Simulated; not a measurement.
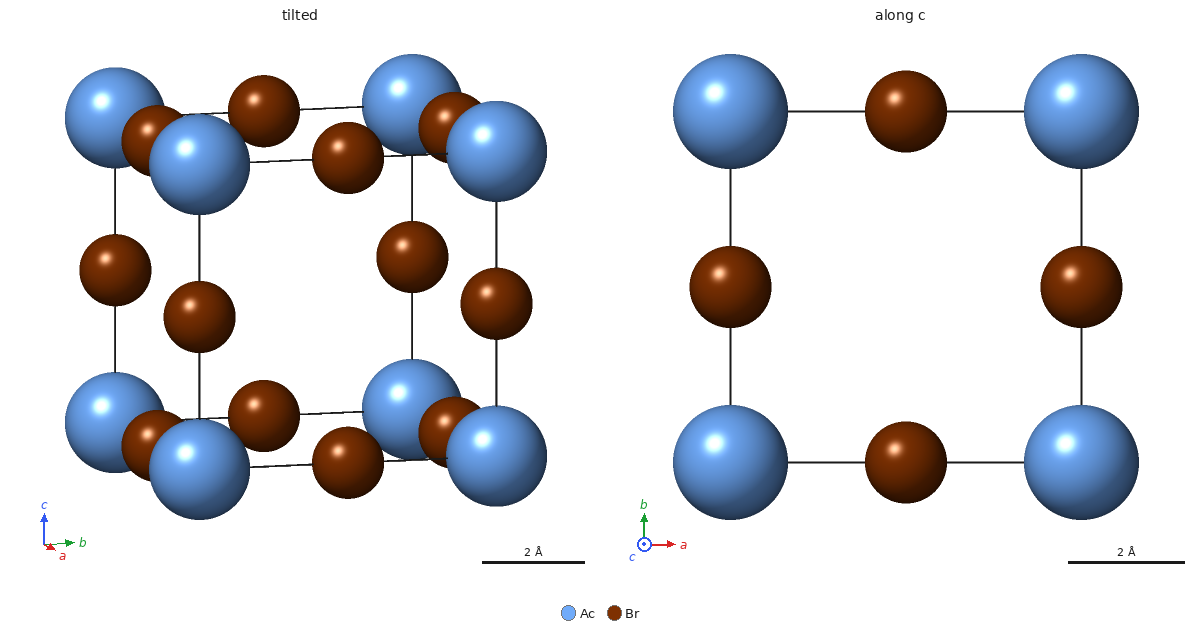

Structure drawing (spheres-only), viewed slightly off an axis and along the c axis. The conventional unit cell is drawn as a box.

AcBr$_{3}$, ReO₃ type, space group Pm-3m (No. 221), a = 6.071 Å, b = 6.071 Å, c = 6.071 Å, α = 90.00°, β = 90.00°, γ = 90.00°. The cell started as a structure type filled with these elements by a generator (whether the compound takes this form wasn't checked). Earlier steps of the study may have refined or changed the cell and positions. A calculation with the program used it as input.

This one geometry was computed with an electronic-structure code (DFT, plane waves, PAW) at five levels of theory: r2SCAN, PBE, PBEsol, LDA and PBE with spin-orbit coupling.

Question: Which level gives the highest pressure at this volume, and what does that say about its equilibrium volume?

Answer: Highest: r2SCAN (-0.1 GPa), PBE (0.0 GPa) and PBE with spin-orbit coupling (0.0 GPa), which points to the largest equilibrium volume. Lowest, with the smallest volume: LDA (-1.6 GPa). Levels within 0.5 GPa of each other can't be told apart.

Question: How does the band gap change with the level of theory?

Answer: LDA: a gap of 3.94 eV on the k-mesh; PBE with spin-orbit coupling: a gap of 3.97 eV on the k-mesh; PBEsol: a gap of 4.04 eV on the k-mesh; PBE: a gap of 4.14 eV on the k-mesh; r2SCAN: a gap of 4.69 eV on the k-mesh.

Question: Collect the results in a table.

Answer:
| level | cutoff (eV) | k-mesh of the run's cell | gap (eV) | pressure (GPa) |
| --- | --- | --- | --- | --- |
| r2SCAN | 600 | 6×6×6 | 4.69 | -0.1 |
| PBE | 600 | 6×6×6 | 4.14 | 0.0 |
| PBEsol | 600 | 6×6×6 | 4.04 | -0.9 |
| LDA | 600 | 6×6×6 | 3.94 | -1.6 |
| PBE with spin-orbit coupling | 600 | 6×6×6 | 3.97 | 0.0 |

Gaps are taken on the k-mesh or band path of each run.

Wall time of the runs with 4 atoms in the input: LDA single point, 18 s; PBE single point, 18 s; PBEsol single point, 19 s; r2SCAN single point, 36 s; PBE single point with spin-orbit coupling, 2 min. They ran on 2 threads (processor not recorded). Each time covers all that its run computed. The program was a development build.
